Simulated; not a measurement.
# Rh: single-point calculation

Rh (Fd-3m, 2 atoms in the cell), computed with DFT, BLYP, plane waves (420 eV) with PAW, scalar-relativistic, no spin polarisation.

It belongs to a series of runs on one base structure; here: volume × 1.08. Figures and captions count atoms from 1; the log counts them from 0 in places.

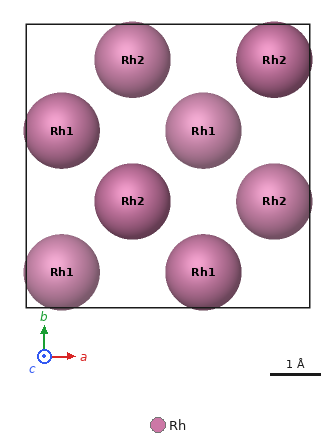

**Figure 1.** The input geometry (spheres-only view of the cell 4 times as large as that of the calculation, set on its symmetry axes, along the c axis; atoms are numbered from 1 in the order of the input).

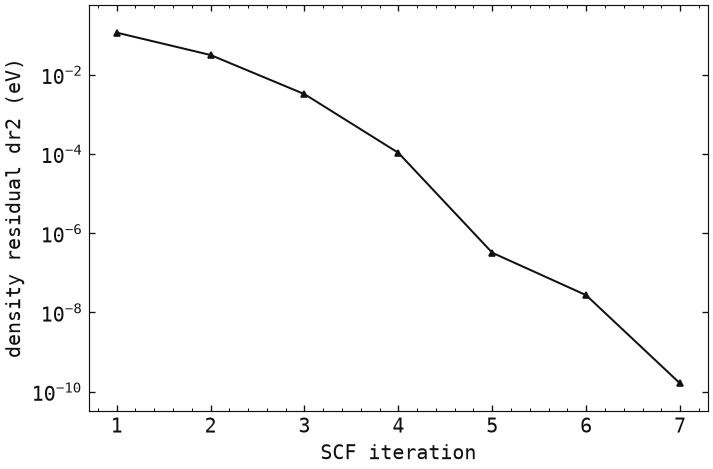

**Figure 2.** Convergence of the self-consistent field: density residual dr2 against the SCF iteration. The residual falls at every step.

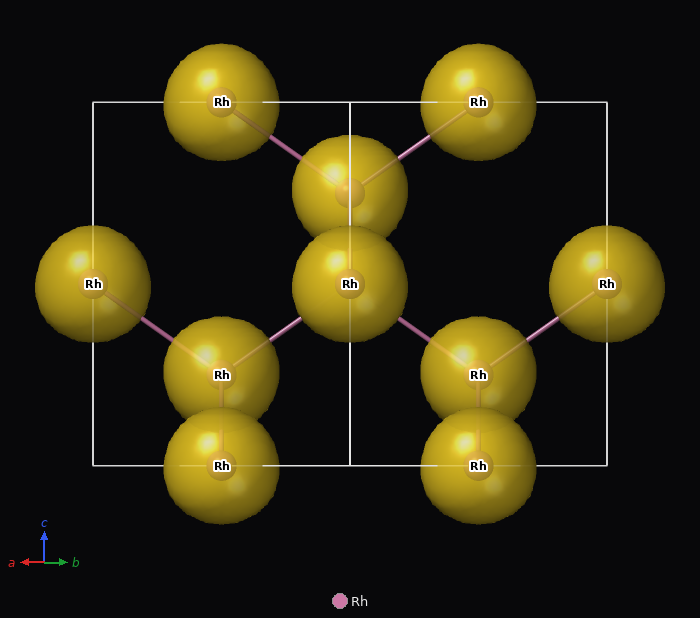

**Figure 3.** Isosurface of the valence charge density (pseudo) at 1 e/Å³ (yellow), seen along [110]. Sticks mark near contacts. The outline is the cell set on symmetry axes. At this value the density breaks into separate islands; it holds about 75 % of the electrons treated as valence (semicore included). It is pinched off along the Rh–Rh (2.49 Å) contacts. On the grid the lowest density along these lines, outside the cores, is 0.54 e/Å³ (Rh–Rh, 2.49 Å). In a PAW calculation such maps are meaningful between the atoms, not at the nuclei.

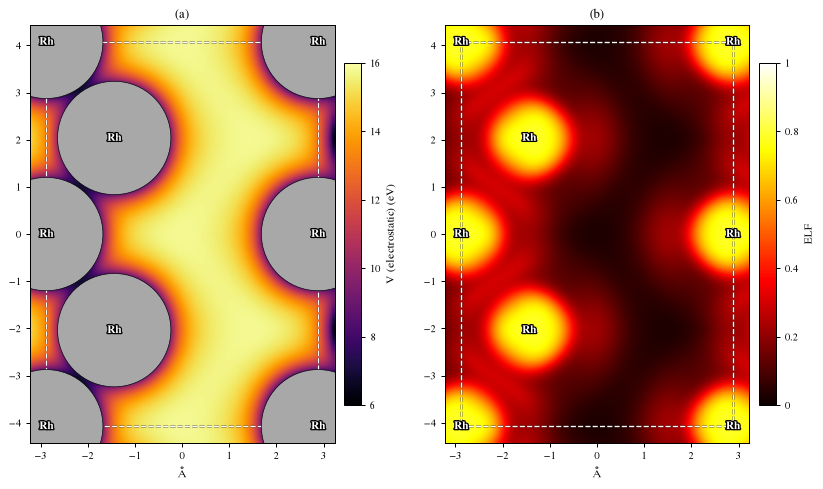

**Figure 4.** (a) electrostatic potential (local pseudopotential plus Hartree) felt by an electron; (b) ELF on the (011) plane of the conventional cell. Grey discs, where drawn, cover atomic cores. The plane passes through Rh nuclei. Rh–Rh (2.49 Å): the ELF is about 0.30 at the midpoint (no localised pair between them). The strong features right at Rh lie inside the PAW spheres (semicore, d or f shells) and say nothing about bonding. Outside the cores the potential energy rises away from the atoms and is highest about 2.5 Å from the nearest atoms; outside the discs it spans about 9 eV, and its zero is arbitrary.

The input that produced these results follows, with the program's output.

The input
```yaml
crystal:
  lattice:
    - [0.0, 2.8808243548, 2.8808243548]
    - [2.8808243548, 0.0, 2.8808243548]
    - [2.8808243548, 2.8808243548, 0.0]
  atoms:
    - { symbol: Rh, position: [0.125, 0.125, 0.125] }
    - { symbol: Rh, position: [0.875, 0.875, 0.875] }
hamiltonian:
  xc: blyp
  pseudopotentials:
    kind: paw
    paw:
      Rh: "pseudopotentials/Rh.paw"
basis:
  ecutwfc: 420
  fft_grid_basis: typed
kpoints:
  mp_grid: { grid: [11, 11, 11], shift: [0, 0, 0] }
magnetization:
  spin_polarized: false
scf:
  occupations: { method: fermi_dirac, width: 0.1 }
  lower_state_search: "off"
output:
  stress: true
  write_density: true
  write_potential: true
  elf: true
  volumetric_format: npy
```

Run as:
```bash
dft run input.yaml --threads 2 --pin off --max-ram 5120MiB --backend cpu --events-out ev --progress --plain --runs-dir out
```

Output
```
Engine: dft, aarch64-unknown-linux-gnu
Pseudopotentials: kind: paw
Pseudopotential: Rh, paw, valence charge 17, recommended cutoff 420 eV (normal), [file]
Functional definition: BLYP
  parameter beta = 0.0042
  parameter a = 0.04918
  parameter b = 0.132
  parameter c = 0.2533
  parameter d = 0.349
  exchange = b88_x(beta = beta)
  correlation = lyp_c(a = a, b = b, c = c, d = d)
Crystal: 2 atoms, lattice volume = 47.817 Å³
Basis set: ecut = 420 eV, 941 PW (Γ), exchange–correlation on 60×60×60 points (8 copies of the dense FFT grid, shifted against one another)
Bands: 21, of which v1, the nominal top of the filled ones, is band 17 counted from 1 (16 counted from 0)
Symmetry: 48 space group operations
Space group: Fd-3m (ITA 227), of the structure as read, at distance tolerance 3.6e-5 Å
k-points: 56 of 1331
Non-local potential: Rh, projectors of the file, l = 0: 3, l = 1: 2, l = 2: 2, l = 3: 1
PAW form: soft (Blöchl's): semilocal exchange-correlation on the pseudo side does not see the compensation charge
PAW frozen core: Rh, regenerated for the run's functional, and the local potential with it (the file was generated under x = pbe(κ = 0.804, μ = 0.2195149727645171), c = pbe(β = 0.06672455060314922))
PAW one-centre angular grid: Rh, 590 points (default); XC on 64 Gauss nodes
Initial density: superposition of atomic densities (neutral atoms: chi_scale 0, normalization atom), corrected by the library's trained network
Initial wavefunctions: pseudopotential atomic-orbital guess
Functional: x = b88, c = lyp
SCF iter   1: F=—  HF=-12832.788928 eV  |F-HF|=—  |Δ(HF+E_count)|=         —  Δρ=1.42e-2  dr2=1.16e-1  ethr=1.77e-3  ⟨swp⟩=6.3  Hψ=5115  notcnv=0
preconditioner: auto → LDOS  [metal: Δε(μ)=0.022 eV  Ē_g=5.169 eV  σ=0.100 eV  W_gap=0.05  n_scr=14 (ndim 8)  ℏωp=22.8 eV  f_vac=0.060  D(μ)=4.44/eV (n_scr^D=58)  β→1.0]
SCF iter   2: F=—  HF=-12832.773007 eV  |F-HF|=—  |Δ(HF+E_count)|=   1.59e-2  Δρ=9.71e-3  dr2=3.16e-2  ethr=3.42e-4  ⟨swp⟩=2.0  Hψ=2339  notcnv=0
SCF iter   3: F=—  HF=-12832.766925 eV  |F-HF|=—  |Δ(HF+E_count)|=   6.08e-3  Δρ=2.28e-3  dr2=3.25e-3  ethr=9.29e-5  ⟨swp⟩=2.0  Hψ=2180  notcnv=0
SCF iter   4: F=—  HF=-12832.766324 eV  |F-HF|=—  |Δ(HF+E_count)|=   6.02e-4  Δρ=3.77e-4  dr2=1.07e-4  ethr=9.57e-6  ⟨swp⟩=2.1  Hψ=1593  notcnv=0
SCF iter   5: F=—  HF=-12832.766309 eV  |F-HF|=—  |Δ(HF+E_count)|=   1.47e-5  Δρ=2.59e-5  dr2=3.21e-7  ethr=3.14e-7  ⟨swp⟩=2.0  Hψ=1676  notcnv=0
SCF iter   6: F=—  HF=-12832.766316 eV  |F-HF|=—  |Δ(HF+E_count)|=   6.87e-6  Δρ=6.49e-6  dr2=2.72e-8  ethr=2.94e-10  ⟨swp⟩=9.0  Hψ=8234  notcnv=0
SCF iter   7: F=-12832.766316 eV  HF=-12832.766316 eV  |F-HF|=1.38e-10  |Δ(HF+E_count)|=   3.83e-9  Δρ=5.88e-7  dr2=1.61e-10  ethr=8.00e-11  ⟨swp⟩=5.1  Hψ=6651  notcnv=0
SCF 1 converged in 7 iterations: F = -12832.766316 eV  dr2 = 1.61e-10
  greatest PAW one-centre occupation: 1.000 electrons in one spin orbital (limit 2), on the Rh atom at site 1 (counted from 0), in its partial waves of l = 0
SCF converged after 7 iterations
Free energy (F): -12832.766316 eV
Harris-Foulkes:  -12832.766316 eV  (|F-HF|=1.38e-10)
Internal energy: -12832.625301 eV  (E = F + TS)
E sigma→0 (E₀):  -12832.695809 eV
Entropy (-TS):   -0.141014 eV (-70.507 meV/atom)
Fermi energy:    11.309277 eV
--- Per-component energies (eV) ---
  E_band       = -530.709910
  E_kinetic    = 1140.409413
  E_local      = -5003.818088  (includes V_loc(G=0)·N_el)
  E_nonlocal   = 713.678108
  E_hartree    = 1851.537343
  E_xc         = -433.253580
  E_vxc        = -541.576009  (∫ρ·V_xc dr)
  E_paw        = -7210.604236  (= ΣΔE_a)
  E_vpaw       = -542.478833  (= ΣTr[D̂ρ^β])
  E_aug_tail   = 0.001698  (compensation charges beyond the density's cutoff)
  E_ewald      = -3890.752102
  E_core_change = 0.176143  (= ΣΔE_core)
  E_smearing   = -0.141014  (= −TS)
  E_closure    = -0.000000  (closes the sum)
  Σ components = -12832.766316   (vs F -12832.766316, Δ=0.00e0)
--- Stress (GPa, compression-positive) ---
       -6.746313      -0.000000      -0.000000
       -0.000000      -6.746313      -0.000000
        0.000000       0.000000      -6.746313
  P = ⅓ Tr σ = -6.7463 GPa (-67.463 kbar)
--- Band table (eV; the first three rows and the last of 56) ---
  k-point 0: bands = ["-67.2706", "-67.0844", "-35.2657", "-35.2657", "-35.2657", "-34.8543", "-34.8543", "-34.8543", "6.4733", "7.8193", "7.8193", "8.0454", "8.0454", "8.0454", "10.1138", "10.1138", "10.1138", "11.5503", "11.5503", "23.1905", "23.1905"]
  k-point 1: bands = ["-67.2678", "-67.0872", "-35.2692", "-35.2692", "-35.2642", "-34.8561", "-34.8508", "-34.8508", "6.5964", "7.7404", "7.7404", "8.0463", "8.1603", "8.1603", "10.0589", "10.1000", "10.1000", "11.5504", "11.5504", "21.0335", "22.4108"]
  k-point 2: bands = ["-67.2598", "-67.0953", "-35.2783", "-35.2783", "-35.2603", "-34.8608", "-34.8414", "-34.8414", "6.9389", "7.6654", "7.6654", "8.0600", "8.3136", "8.3136", "9.9351", "10.0934", "10.0934", "11.5408", "11.5408", "18.7483", "21.5293"]
  k-point 55: bands = ["-67.1865", "-67.1691", "-35.3515", "-35.3424", "-35.0894", "-35.0337", "-34.7774", "-34.7690", "7.3029", "7.3797", "8.2853", "8.4760", "8.9630", "9.2736", "9.4110", "9.6448", "11.7581", "11.8138", "13.2927", "13.7751", "14.5560"]
```

Key numbers

- outcome: converged
- space group (tolerance 0.01 Å): Fd-3m (227)
- electrons treated: 34
- free energy: −12832.7663 eV
- Fermi energy: 11.309 eV
- pressure: −6.75 GPa
- hardware: 2 threads of Arm Neoverse V1, 24 GiB of memory available, shared host
- wall time: 2.2 s (CPU time 4.1 s)
- peak memory: 0.34 GiB

The cell is under a tension of 6.7 GPa at this level, so it is not at its volume of zero pressure.
